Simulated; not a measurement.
**Run report: AlN, band-structure calculation**

AlN (P2₁, 4 atoms in the cell), computed with DFT, PBE, plane waves, PAW, no spin polarisation.

The structure was built on a prototype by a generator. The geometry comes from this level: r2SCAN (a point of a series of strains). It belongs to a series of runs on one base structure; here: shear_xy strain -5.0%.

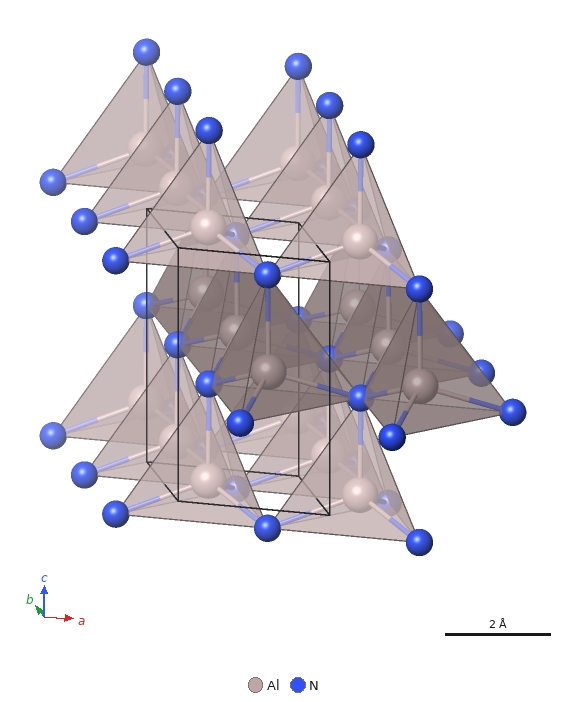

The structure (polyhedral view of the cell of the calculation, repeated 2 × 3 × 1, seen slightly off an axis; polyhedra are completed across the faces of the cell).

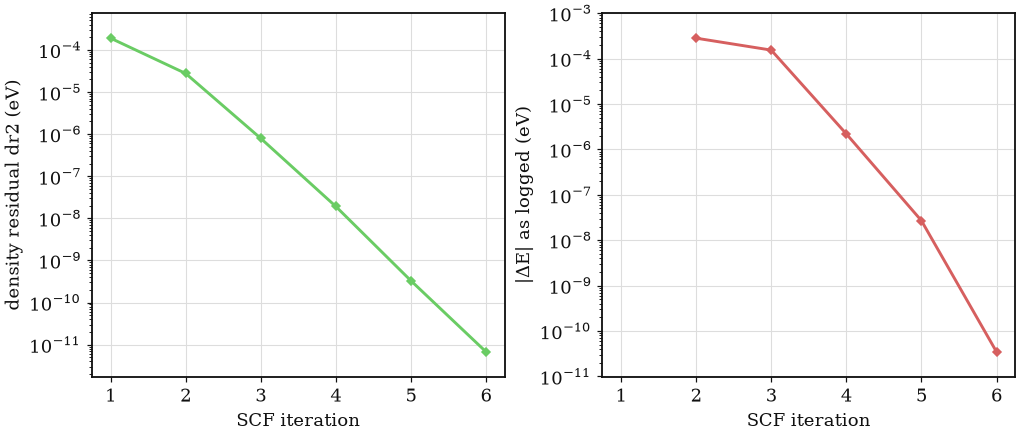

Convergence of the self-consistent field: density residual dr2 and size of the energy change against the SCF iteration. The residual falls at every step.

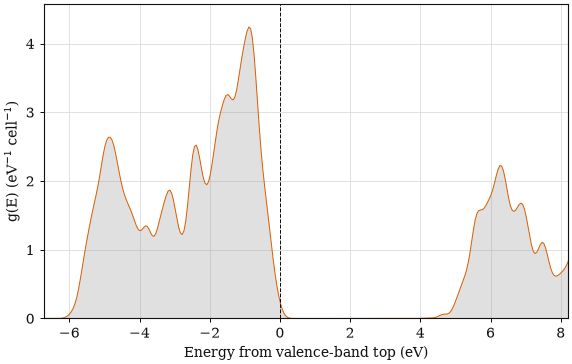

Density of states (the curve is built from the levels of the k mesh with Gaussians 0.3 eV wide, which also blur the band edges), with energies from the valence-band top. There is a gap of 4.21 eV on the k-point mesh. Small ripples come from the finite k-point mesh.

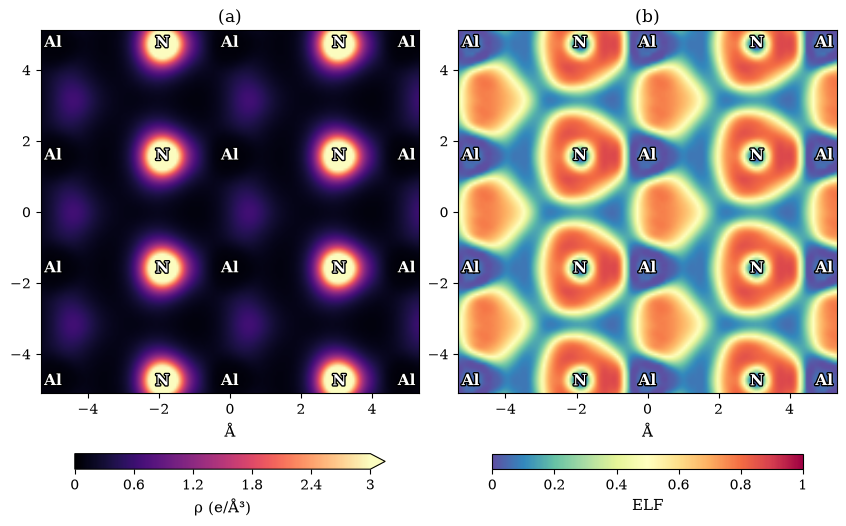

(a) valence electron density; (b) ELF on the (101̄) plane of the conventional cell. The plane passes through Al and N nuclei. Al–N (1.90 Å): the density is about 0.67 e/Å³ at the midpoint; the ELF peaks at about 0.90 between the atoms, which marks a shared but strongly polarised pair. Away from the nuclei the density in this plane falls to 0.08 e/Å³ at its lowest. The plotted fields are those of the smooth pseudo-waves, so they aren't physical inside the PAW spheres.

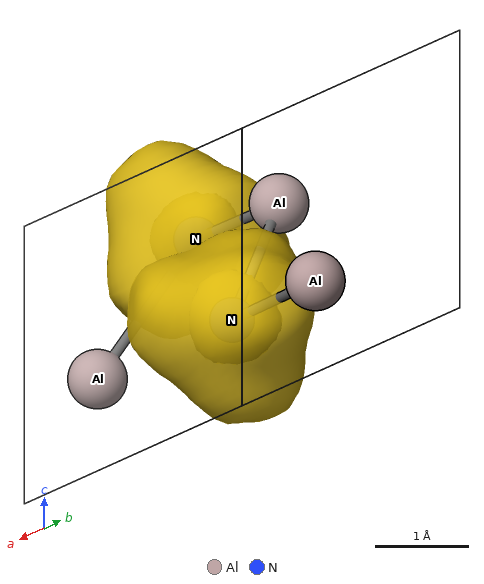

Isosurface of the electron localisation function at 0.75 (yellow), seen along [110]. Core shells and regions of very low density are left out. Sticks mark near contacts. The outline is the cell set on symmetry axes. Profiles from the grid: Al–N (1.88 Å): the ELF is about 0.85 at the midpoint.

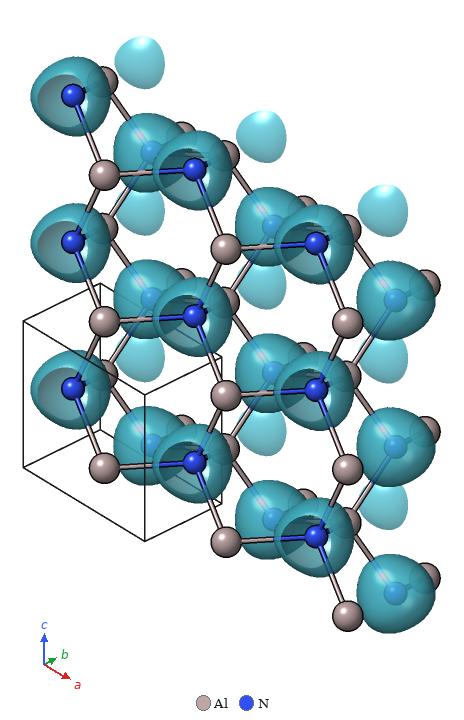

Isosurface of the valence electron density at 0.8 e/Å³ (cyan), seen slightly off an axis. Sticks mark near contacts. The outline is the cell set on symmetry axes. At this value the density breaks into separate islands; it holds about 50 % of the electrons treated as valence. It is pinched off along the Al–N (1.88 Å) contacts. On the grid the lowest density along these lines, outside the cores, is 0.58 e/Å³ (Al–N, 1.88 Å).

The input that produced these results follows, with the program's output.

Input:
```yaml
crystal:
  lattice:
    - [3.1066937614, -0.077667344, 0.0]
    - [-1.6206087737, 2.7293093912, 0.0]
    - [0.0, 0.0, 4.9785915477]
  atoms:
    - { symbol: Al, position: [0.3359270448, 0.6667427841, -0.0033166582] }
    - { symbol: Al, position: [0.6640729552, 0.3332572159, 0.4966833418] }
    - { symbol: "N", position: [0.3417229709, 0.6673600985, 0.3783166582] }
    - { symbol: "N", position: [0.6582770291, 0.3326399015, 0.8783166582] }
kpoints:
  mp_grid: { grid: [12, 12, 6] }
  band_path:
    path:
      - [0.0, 0.0, 0.0]
      - [0.5, 0.0, 0.0]
      - [0.3333333333, 0.3333333333, 0.0]
      - [0.0, 0.0, 0.5]
      - [0.5, 0.0, 0.5]
      - [0.3333333333, 0.3333333333, 0.5]
      - [-0.005208, -0.005208, 0.0]
    npoints: 1
hamiltonian:
  xc: pbe
scf:
  occupations: { method: fermi_dirac, width: 0.02 }
  n_extra_bands: 5
output:
  forces: true
  stress: true
  eigenvalues: true
  write_density: true
  write_potential: true
  elf: true
  volumetric_format: npy
```

Launch command:
```bash
dft run input.yaml --threads 4 --pin off --max-ram 4608MiB --backend cpu --events-out ev --progress --plain --runs-dir out
```

Output:
```
scf.n_extra_bands = 5 over 8 filled bands (N_el = 16.0): the run solves 13 bands
Engine: dft, x86_64-unknown-linux-gnu
Pseudopotentials: kind: paw
Pseudopotential: Al, paw, valence charge 3, recommended cutoff 420 eV (normal), Al.paw
Pseudopotential: N, paw, valence charge 5, recommended cutoff 420 eV (normal), N.paw
Functional definition: PBE
  parameter kappa = 0.804
  parameter beta = 0.06672455060314922
  exchange = pbe_x(kappa = kappa, mu = beta*pi^2/3)
  correlation = pbe_c(beta = beta)
Crystal: 4 atoms, lattice volume = 41.587 Å³
Basis set: ecut = 420 eV, 811 PW (Γ), exchange–correlation on 48×48×72 points (8 copies of the dense FFT grid, shifted against one another)
Bands: 13, of which v1, the nominal top of the filled ones, is band 8 counted from 1 (7 counted from 0)
Symmetry: 2 space group operations
Space group: P21 (ITA 4), of the structure as read, at distance tolerance 3.5e-5 Å
k-points: 296 of 864 (time reversal used)
Non-local potential: Al, projectors of the file, l = 0: 2, l = 1: 2, l = 2: 1
Non-local potential: N, projectors of the file, l = 0: 2, l = 1: 2, l = 2: 1
PAW form: soft (Blöchl's): semilocal exchange-correlation on the pseudo side does not see the compensation charge
PAW one-centre angular grid: Al, 110 points (default); XC on 64 Gauss nodes
PAW one-centre angular grid: N, 110 points (default); XC on 64 Gauss nodes
Initial density: superposition of atomic densities (neutral atoms: chi_scale 0, normalization atom), corrected by the library's trained network
Initial wavefunctions: pseudopotential atomic-orbital guess
Functional: x = pbe(κ = 0.804, μ = 0.2195149727645171), c = pbe(β = 0.06672455060314922)
SCF iter   1: F=—  HF=-1848.453260 eV  |F-HF|=—  |Δ(HF+E_count)|=         —  Δρ=9.19e-4  dr2=1.90e-4  ethr=1.77e-3  ⟨swp⟩=6.3  Hψ=25811  notcnv=0
preconditioner: auto → none  [insulator: Δε(μ)=4.210 eV  Ē_g=13.805 eV  σ=0.020 eV  W_gap=1.00  n_scr=4 (ndim 8)  ℏωp=23.0 eV  f_vac=0.000  D(μ)=0.00/eV (n_scr^D=0)  ε∞_Penn≈3.8]
SCF iter   2: F=—  HF=-1848.453542 eV  |F-HF|=—  |Δ(HF+E_count)|=   2.82e-4  Δρ=4.27e-4  dr2=2.76e-5  ethr=1.19e-6  ⟨swp⟩=2.4  Hψ=8732  notcnv=0  defer=14
SCF iter   3: F=—  HF=-1848.453388 eV  |F-HF|=—  |Δ(HF+E_count)|=   1.54e-4  Δρ=6.94e-5  dr2=7.92e-7  ethr=1.73e-7  ⟨swp⟩=2.5  Hψ=6105  notcnv=0  defer=14
iter 4 did not close the SCF: its close was put off for the readings that it lacked (scf_convergence_deferred on its scf_iter line)
SCF iter   4: F=-1848.453391 eV  HF=-1848.453391 eV  |F-HF|=2.40e-8  |Δ(HF+E_count)|=   2.20e-6  Δρ=1.06e-5  dr2=1.91e-8  ethr=4.95e-9  ⟨swp⟩=2.0  Hψ=5706  notcnv=0  defer=14
iter 5 did not close the SCF: its close was put off for the readings that it lacked (scf_convergence_deferred on its scf_iter line)
SCF iter   5: F=-1848.453391 eV  HF=-1848.453391 eV  |F-HF|=1.51e-10  |Δ(HF+E_count)|=   2.70e-8  Δρ=1.25e-6  dr2=3.29e-10  ethr=1.19e-10  ⟨swp⟩=2.4  Hψ=5912  notcnv=0  defer=14
SCF iter   6: F=-1848.453391 eV  HF=-1848.453391 eV  |F-HF|=9.78e-12  |Δ(HF+E_count)|=  3.48e-11  Δρ=1.88e-7  dr2=6.74e-12  ethr=2.06e-12  ⟨swp⟩=6.5  Hψ=23632  notcnv=0
SCF 1 converged in 6 iterations: F = -1848.453391 eV  dr2 = 6.74e-12
  greatest PAW one-centre occupation: 0.788 electrons in one spin orbital (limit 2), on the N atom at site 3 (counted from 0), in its partial waves of l = 0
NSCF: frozen V_eff on 7 k-points
SCF converged after 6 iterations
Free energy (F): -1848.453391 eV
Harris-Foulkes:  -1848.453391 eV  (|F-HF|=9.78e-12)
Internal energy: -1848.453391 eV  (E = F + TS)
E sigma→0 (E₀):  -1848.453391 eV
Fermi energy:    9.310811 eV
--- Per-component energies (eV) ---
  E_band       = 31.207192
  E_kinetic    = 319.333887
  E_local      = -446.966336  (includes V_loc(G=0)·N_el)
  E_nonlocal   = 110.922761
  E_hartree    = 155.319260
  E_xc         = -203.836836
  E_vxc        = -216.140123  (∫ρ·V_xc dr)
  E_paw        = -1190.373850  (= ΣΔE_a)
  E_vpaw       = -46.581692  (= ΣTr[D̂ρ^β])
  E_aug_tail   = 0.000195  (compensation charges beyond the density's cutoff)
  E_ewald      = -592.852473
  E_smearing   = -0.000000  (= −TS)
  E_closure    = -0.000000  (closes the sum)
  Σ components = -1848.453391   (vs F -1848.453391, Δ=0.00e0)
--- Forces (eV/Å), atoms counted from 1 ---
  atom   1  Al     0.02097447     0.00067478    -0.00712316
  atom   2  Al    -0.02097447    -0.00067478    -0.00712316
  atom   3  N      0.02806462     0.00080678     0.00713123
  atom   4  N     -0.02806462    -0.00080678     0.00713123
  max |Σ_I F_I| component: 1.61e-5 eV/Å
--- Stress (GPa, compression-positive) ---
        4.363315       6.285698       0.000000
        6.285708       5.290353       0.000000
        0.000000       0.000000       4.310380
  P = ⅓ Tr σ = 4.6547 GPa (46.547 kbar)
--- Band table (eV; the first three rows and the last of 296) ---
  k-point 0: bands = ["-7.9982", "-5.8484", "1.1954", "6.1237", "6.5737", "6.8368", "7.1610", "7.1954", "11.4088", "13.8232", "17.7356", "18.0378", "19.0026"]
  k-point 1: bands = ["-7.8916", "-6.0559", "1.5666", "6.1681", "6.5874", "6.6159", "6.7860", "7.1199", "11.9047", "13.8917", "17.5853", "17.9962", "18.9496"]
  k-point 2: bands = ["-7.5830", "-6.5500", "2.5400", "5.2988", "6.2929", "6.6491", "6.7155", "7.0090", "12.8589", "13.9622", "17.3101", "18.0648", "18.2271"]
  k-point 295: bands = ["-5.7310", "-5.7310", "1.4607", "1.4607", "5.8263", "5.8263", "6.0562", "6.0562", "12.5764", "12.5764", "16.6965", "16.6965", "18.9473"]
```

File bands.tsv:
```
# k_distance	band_0	band_1	band_2	band_3	band_4	band_5	band_6	band_7	band_8	band_9	band_10	band_11	band_12
# fermi_ev = 9.310811
# lock_threshold_ev = 1e-6
# [0, 0, 0] at k_distance = 0.000000
# [0.5, 0, 0] at k_distance = 1.193788
# [0.3333333333, 0.3333333333, 0] at k_distance = 1.853814
# [0, 0, 0.5] at k_distance = 3.369848
# [0.5, 0, 0.5] at k_distance = 4.563636
# [0.3333333333, 0.3333333333, 0.5] at k_distance = 5.223663
# [-0.005208, -0.005208, 0] at k_distance = 6.759306
# levels_relative_to = fermi_ev
# free_energy_ev = -1848.453391
# largest_residual_norms_ev = 1.946e-4 1.458e-4 3.679e-4 3.859e-4 3.712e-4 4.022e-4 3.960e-4 4.221e-4 4.447e-4 3.732e-4 6.233e-4 1.090e-3 1.276e-3
0.000000	-17.308998	-15.159182	-8.115443	-3.187092	-2.737086	-2.474043	-2.149790	-2.115425	2.097951	4.512394	8.424802	8.726993	9.691769
1.193788	-15.238886	-14.554089	-7.490062	-6.154161	-5.354148	-4.518322	-3.773052	-3.048503	3.363608	3.508648	5.808572	8.180788	8.384389
1.853814	-14.820301	-14.772574	-6.932188	-5.902161	-5.877748	-4.564060	-4.535250	-4.441278	2.952389	6.191733	7.494045	7.620024	9.337497
3.369848	-16.420092	-16.420092	-5.450689	-5.450689	-2.843030	-2.843030	-2.450292	-2.450292	4.348815	4.348815	8.136249	8.136249	9.100631
4.563636	-14.871921	-14.871921	-7.580195	-7.580195	-3.868044	-3.868044	-3.474092	-3.474092	3.136943	3.136943	7.010951	7.010951	9.811045
5.223663	-14.750183	-14.750183	-6.947925	-6.947925	-5.965760	-5.965760	-2.903108	-2.903108	5.301630	5.301630	5.732788	5.732788	9.804182
6.759306	-17.307899	-15.158532	-8.114142	-3.188374	-2.743038	-2.473637	-2.156222	-2.115383	2.103563	4.516640	8.422525	8.727763	9.680070
```

File rho_z.tsv:
```
# z_ang	rho[e/angstrom^3]
# format = dft-planar-average/11
# lattice	3.106693761	-0.077667344	0.000000000
# lattice	-1.620608774	2.729309391	0.000000000
# lattice	0.000000000	0.000000000	4.978591548
# sites	4
# site	13	-0.036906751	1.793656781	-0.016512286
# site	13	1.522991739	0.857985266	2.472783487
# site	7	-0.019901009	1.794891469	1.883484117
# site	7	1.505985997	0.856750579	4.372779891
0.000000	3.559590e-1
0.138294	2.633013e-1
0.276588	1.989348e-1
0.414883	1.603813e-1
0.553177	1.438240e-1
0.691471	1.446030e-1
0.829765	1.590580e-1
0.968059	1.871486e-1
1.106354	2.332763e-1
1.244648	3.039776e-1
1.382942	4.044452e-1
1.521236	5.255048e-1
1.659531	6.359884e-1
1.797825	7.076244e-1
1.936119	7.299744e-1
2.074413	6.947203e-1
2.212707	6.011214e-1
2.351002	4.753201e-1
2.489296	3.559590e-1
2.627590	2.633013e-1
2.765884	1.989348e-1
2.904178	1.603813e-1
3.042473	1.438240e-1
3.180767	1.446030e-1
3.319061	1.590580e-1
3.457355	1.871486e-1
3.595649	2.332763e-1
3.733944	3.039776e-1
3.872238	4.044452e-1
4.010532	5.255048e-1
4.148826	6.359884e-1
4.287120	7.076244e-1
4.425415	7.299744e-1
4.563709	6.947203e-1
4.702003	6.011214e-1
4.840297	4.753201e-1
```

File v_z.tsv:
```
# z_ang	v_es[eV]	v_tot[eV]
# format = dft-planar-average/11
# xc	pbe
# density_cutoff_ev	1680
# datasets	Al=:simpson_from_first_knot:soft	N=:simpson_from_first_knot:soft
# lattice	3.106693761	-0.077667344	0.000000000
# lattice	-1.620608774	2.729309391	0.000000000
# lattice	0.000000000	0.000000000	4.978591548
# sites	4
# site	13	-0.036906751	1.793656781	-0.016512286
# site	13	1.522991739	0.857985266	2.472783487
# site	7	-0.019901009	1.794891469	1.883484117
# site	7	1.505985997	0.856750579	4.372779891
0.000000	2.074141e0	-1.013850e1
0.138294	3.038487e0	-8.300061e0
0.276588	3.437806e0	-6.905254e0
0.414883	3.912267e0	-5.380336e0
0.553177	4.811714e0	-3.697052e0
0.691471	6.186220e0	-2.105687e0
0.829765	7.711209e0	-6.574661e-1
0.968059	8.855391e0	2.160080e-1
1.106354	9.303350e0	2.268067e-1
1.244648	8.652962e0	-1.063632e0
1.382942	6.735841e0	-3.760233e0
1.521236	3.921993e0	-7.287199e0
1.659531	7.991345e-1	-1.100533e1
1.797825	-1.782681e0	-1.407130e1
1.936119	-3.069622e0	-1.581447e1
2.074413	-2.832284e0	-1.592604e1
2.212707	-1.433422e0	-1.458298e1
2.351002	4.251333e-1	-1.240889e1
2.489296	2.074141e0	-1.013850e1
2.627590	3.038487e0	-8.300061e0
2.765884	3.437806e0	-6.905254e0
2.904178	3.912267e0	-5.380336e0
3.042473	4.811714e0	-3.697052e0
3.180767	6.186220e0	-2.105687e0
3.319061	7.711209e0	-6.574661e-1
3.457355	8.855391e0	2.160080e-1
3.595649	9.303350e0	2.268067e-1
3.733944	8.652962e0	-1.063632e0
3.872238	6.735841e0	-3.760233e0
4.010532	3.921993e0	-7.287199e0
4.148826	7.991345e-1	-1.100533e1
4.287120	-1.782681e0	-1.407130e1
4.425415	-3.069622e0	-1.581447e1
4.563709	-2.832284e0	-1.592604e1
4.702003	-1.433422e0	-1.458298e1
4.840297	4.251333e-1	-1.240889e1
```

Results in brief:

| quantity | value |
| --- | --- |
| outcome | converged |
| space group (tolerance 0.01 Å) | P2₁ (4) |
| electrons treated | 16 |
| free energy | −1848.4534 eV |
| Fermi energy | 9.311 eV |
| gap on the k-point mesh | 4.21 eV |
| pressure | 4.65 GPa |
| largest force (length of the vector) | 0.029 eV/Å |
| hardware | 4 threads of AMD EPYC (Zen 3), 189 GiB of memory available, shared host |
| wall time | 14 s (CPU time 40 s) |
| peak memory | 0.5 GiB |
